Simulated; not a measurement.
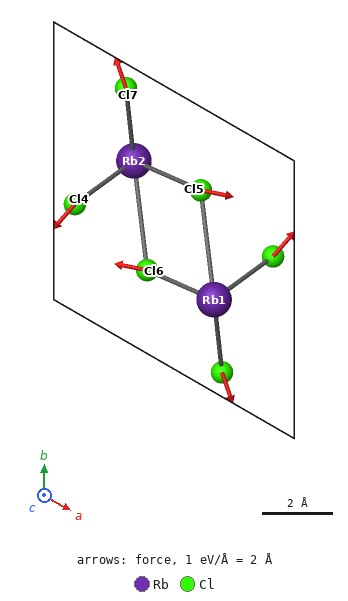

Starting geometry of a crystal of RbCl$_{3}$ (a generated structure, set up in P6_3/m) (coarse preliminary run) with the computed forces as red arrows. Style: ball-and-stick. Shown: the cell of the calculation, along the c axis.

Theory: DFT PBE, scalar-relativistic, plane waves, PAW. Settings: plane-wave cutoff 420 eV; k-point mesh 3 × 3 × 4; occupations gaussian; smearing width 0.1 eV; no spin polarisation; cell and atoms relaxed; force threshold 0.04 eV/Å; at most 70 steps.

### Is this structure relaxed? If not, where do the atoms go?

It isn't relaxed: the largest force vector, on Cl atoms, is 0.49 eV/Å. The final displacements follow the starting forces only in part (cosine between the two patterns 0.72). The largest moves relative to the cell, 0.78 Å, are those of Cl atoms. Rb stays in place. The volume changes by −0.5 %, with a = b 7.993 → 7.905 Å (−1.1 %), c 4.348 → 4.423 Å (+1.7 %). Near-neighbour distances that change, for instance: Cl–Rb 3.027 → 3.405 Å, Cl–Rb 3.170 → 3.547 Å. Bond angles that change, for instance: Rb–Cl–Rb 110.8° → 93.7°, Rb–Cl–Rb 91.8° → 81.0°. The space group stays P6_3/m (No. 176). Over 8 accepted moves (10 points after the start) the energy falls by 217 meV per atom. The largest force component goes from 0.48 to 0.0068 eV/Å. Pressure: 3.33 GPa at the start and −0.06 GPa at the end. The line search rejected the trial step at point 8 of the run, counted from 0. The SCF was repeated once at an unchanged geometry on a basis and grid sized afresh for the cell, which shifted the energy by less than 0.05 meV per atom at most.

Run time: the PBE cell relaxation behind this (8 atoms in its input) took 71 s of wall time on one thread of Intel Xeon at 2.7 GHz, with a peak memory of 0.48 GiB. Launch command: `dft run input.yaml --threads 1 --pin off --max-ram 2560MiB --backend cpu --events-out ev --progress --plain --runs-dir out`. The host was shared, so the time is rough. The program was a development build.
